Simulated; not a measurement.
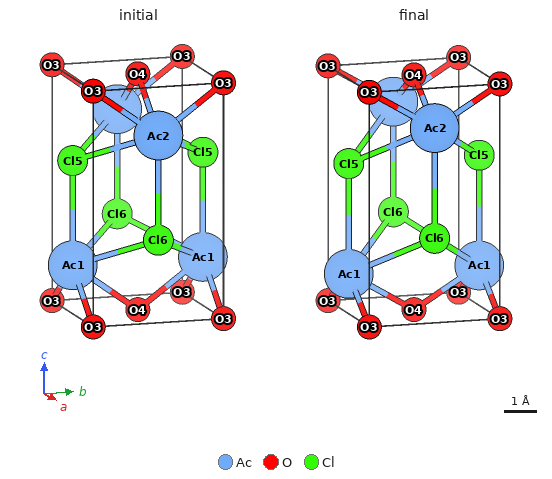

The structure of solid AcClO (built on the PbFCl type) (coarse preliminary run) before (left) and after (right) a relaxation, at one scale.

The picture is a ball-and-stick view of the cell of the calculation, seen slightly off an axis.

Theory: DFT PBE, scalar-relativistic, plane waves, PAW. Settings: plane-wave cutoff 600 eV; k-point mesh 6 × 6 × 4; occupations gaussian; smearing width 0.05 eV; no spin polarisation; cell relaxed at fixed volume; force threshold 0.04 eV/Å; at most 40 steps.

**Describe what moved and what it gained.**

The energy falls by 202 meV per atom in 3 accepted moves (4 points after the start). Largest force component: 4.1 eV/Å at the start, 0.031 eV/Å at the end. The pressure goes from −7.27 to −2.26 GPa. The SCF was repeated once at an unchanged geometry on a basis and grid sized afresh for the cell, which shifted the energy by less than 0.05 meV per atom at most. The largest moves relative to the cell, 0.27 Å, are those of Ac1 and Ac2. Ac2 goes along +c. Largest moves by element: Ac 0.27 Å, Cl 0.07 Å. O stays in place. The drawn cell changes at constant volume: a = b 4.279 → 4.288 Å (+0.2 %), c 7.544 → 7.510 Å (−0.4 %). Near-neighbour distances that change, for instance: Ac1–Cl5 4.195 → 3.983 Å, Ac1–Cl5 (another image) 3.349 → 3.527 Å, Ac1–O3 2.643 → 2.497 Å, Ac1–Cl6 3.216 → 3.351 Å. Among the angles between lasting bonds that change: Ac1–Cl6–Ac1 140.4° → 129.7°, Ac1–O3–Ac1 108.1° → 118.4°, Ac1–Cl6–Ac2 109.8° → 115.2°. The space group stays P4/nmm (No. 129).

Time and hardware: the PBE fixed-volume relaxation behind this (6 atoms in its input) needed 34 s on 8 threads (processor not recorded). The program was a development build.
